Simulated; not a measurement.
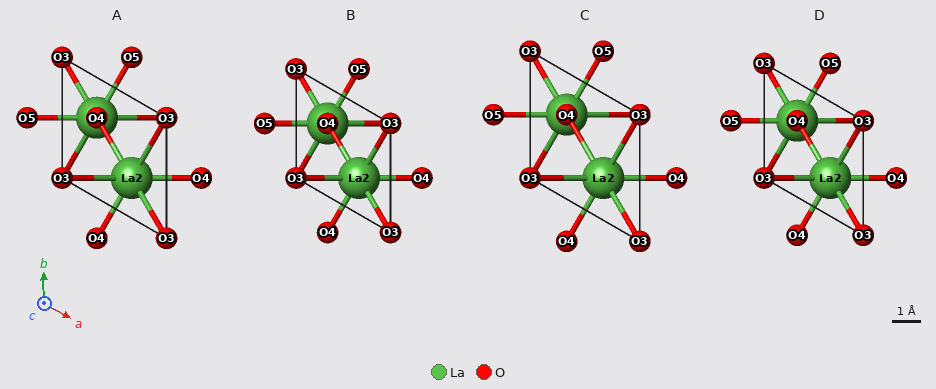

4 geometries from one relaxation of solid La2O3 (built on the A-type La2O3 type), in shuffled order. The picture is a ball-and-stick view of the cell of the calculation, seen along the c axis.

Method: DFT, PBE, plane waves, PAW. Settings: plane-wave cutoff 420 eV; k-point mesh 6 × 6 × 4; occupations fermi dirac; smearing width 0.02 eV; no spin polarisation; cell and atoms relaxed; force threshold 0.005 eV/Å.

### Put them in the order of the run, from the start to the converged end.

C, A, D, B. They are steps 0, 1, 2, 11, at +964 meV per atom, +462 meV per atom, +140 meV per atom relative to the last. The largest moves relative to the cell, 0.015 Å, are those of La atoms. By element the largest moves are La 0.015 Å, O 0.002 Å. The volume changes by −36.0 %, with a = b 4.583 → 3.940 Å (−14.0 %), c 7.149 → 6.189 Å (−13.4 %). Some distances before and after: La–O 3.173 → 2.742 Å, La–O 2.860 → 2.462 Å, La–O 2.760 → 2.370 Å. The space group stays P-3m1 (No. 164). Over 9 accepted moves (11 points after the start) the energy falls by 964 meV per atom. The largest force component goes from 1.8 to 0.00025 eV/Å. Pressure: −21.83 GPa at the start and −0.01 GPa at the end. The SCF was repeated twice at an unchanged geometry on a basis and grid sized afresh for the cell, which shifted the energy by 3.4 meV per atom at most. Cost: 19 s on 2 threads of AMD EPYC 7R13 Processor (Zen 3), on a shared host, peak memory 0.46 GiB.
